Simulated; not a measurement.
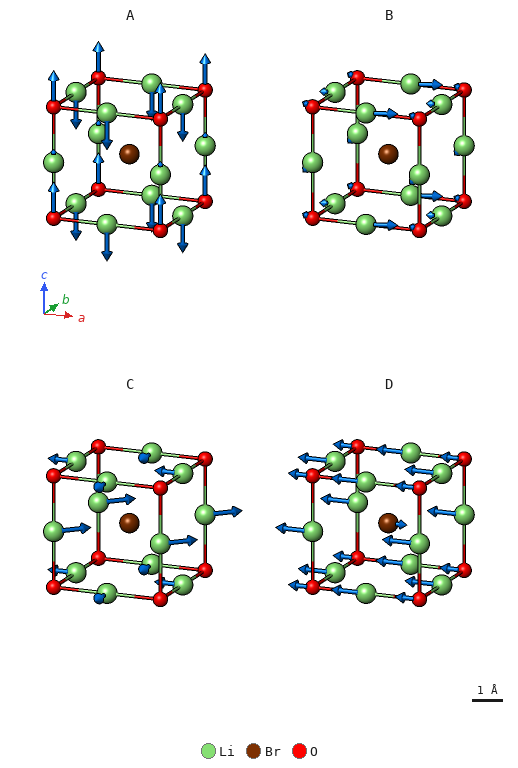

Four optical modes of a crystal of Li$_{3}$BrO (a generated structure) at the zone centre, in no order (one member of each degenerate set). Displacements are drawn as blue arrows; their common scale and sign are arbitrary. Style: ball-and-stick. Shown: the cell of the calculation, slightly off an axis. Only the shorter bonds are drawn.

Method: DFT PBE, scalar-relativistic, plane waves, PAW. Settings: plane-wave cutoff 420 eV; k-point mesh 6 × 6 × 6; occupations fixed; no spin polarisation.

Frequencies are those without the non-analytic (LO–TO) term.

### Rank the modes by frequency, softest first.

D (154 cm⁻¹), C (250 cm⁻¹), A (355 cm⁻¹), B (435 cm⁻¹). D, T₁u: The Li and O sublattices move against the Br sublattice, along a; the kinetic energy is shared as Li 52 %, Br 31 %, O 17 %. C, T₂u: The Br and O atoms stay at rest; atoms of one kind move against one another, with no net shift of their sublattice. A, T₁u: All motion is along c; the kinetic energy is shared as O 55 %, Li 44 %, Br 1 %. B, T₁u: The Br atoms hardly move; it stretches short Li–O bonds (1.99 Å); the kinetic energy is shared as Li 87 %, O 13 %.

Timing: the PBE phonon run behind this needed 1.9 min of wall time on one thread of Intel Xeon Platinum 8488C (Sapphire Rapids), with a peak memory of 0.71 GiB. Command: `dft run input.yaml --threads 1 --pin off --max-ram 2048MiB --backend cpu --events-out ev --progress --plain --runs-dir out`. The host was shared, and the program was a development build.
